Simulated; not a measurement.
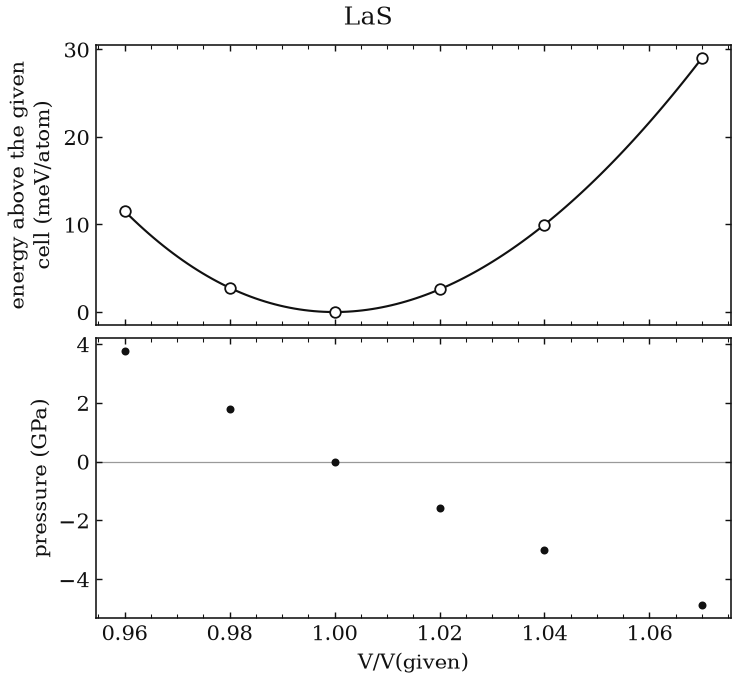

The plot gives the computed energy above the given cell and pressure against V/V(given) for LaS, space group Fm-3m (No. 225) (cell built by us, not taken from a database).

Cell as given: a = 4.164 Å, b = 4.164 Å, c = 4.164 Å, α = 60.00°, β = 60.00°, γ = 60.00°; 2 atoms.

Computed with an electronic-structure code: plane-wave density functional theory, PAW datasets, Gaussian smearing 0.05 eV: equation of state, the given cell scaled in volume with shape and atoms relaxed at each volume (as far as symmetry leaves them free); third-order Birch-Murnaghan fit. Level: r2SCAN, no spin polarisation.

| setting | value |
| --- | --- |
| PAW set | soft_2 |
| wave cutoff | 500 eV |
| k mesh | 10×10×10 |

V(given) is 25.52 Å³/atom.

**What equilibrium volume and bulk modulus follow from the curve?**

A third-order Birch–Murnaghan fit gives V0 = 25.52 Å³/atom, B0 = 84.1 GPa and B′ = 4.5.

**Read off the course of the pressure.**

It falls from 3.758 GPa at V/V(given) 0.96 to −4.889 GPa at 1.07, and changes sign near 1.00.

**Is there a gap?**

No, the levels on the k mesh show a metal at every point.

Cost: 6 of the runs behind this (r2SCAN single point; inputs of 2 atoms) needed 1.4 to 7 s of wall time each (median 1.6 s), on 2 threads of Intel Xeon 6975P-C (Granite Rapids). The hosts were shared, so the times are rough. The program was a development build.
